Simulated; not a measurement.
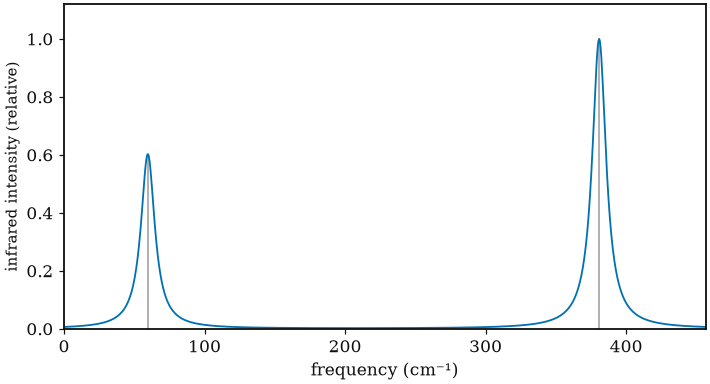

Plotted: infrared spectrum of the zone-centre phonons for AgF, space group P6_3mc (No. 186) (cell built by us, not taken from a database). Lines are broadened by Lorentzians of 12 cm⁻¹ full width; the spectrum is scaled to its strongest line. These are zero-field (TO) frequencies; inactive modes don't show. Modes with imaginary frequency are left out of the spectrum.

The given structure:
```
Ag F
1.0
     3.01675    0.00000    0.00000
    -1.50838    2.61259    0.00000
     0.00000    0.00000    7.47851
Ag F
2 2
Direct
  0.33333 0.66667 0.04543
  0.66667 0.33333 0.54543
  0.33333 0.66667 0.32957
  0.66667 0.33333 0.82957
```

Computed with an electronic-structure code: perturbation theory at the zone centre of a relaxed insulator, optical modes (intensities summed over a level), dielectric tensors and Born charges, a negative frequency is imaginary, spin-unpolarised plane waves. Level: PBEsol.

```json
{"setting": "periodic directions", "value": "3"}
{"setting": "potentials", "value": "PAW"}
{"setting": "wave cutoff", "value": "420 eV"}
{"setting": "k mesh", "value": "9×9×4"}
```

> Which are the strongest infrared lines?

The strongest infrared line is at 380.8 cm⁻¹, followed by 59.6 (60 % of it).

Note: response not fully shown to be converged on the k mesh.

The PBEsol phonon run behind this needed 2.6 min on 2 threads of Arm Neoverse V1, with a peak memory of 1.3 GiB. The command was `dft run input.yaml --threads 2 --pin off --max-ram 2211MiB --backend cpu --events-out ev --progress --plain --runs-dir out`. The host was shared, and the program was a development build.
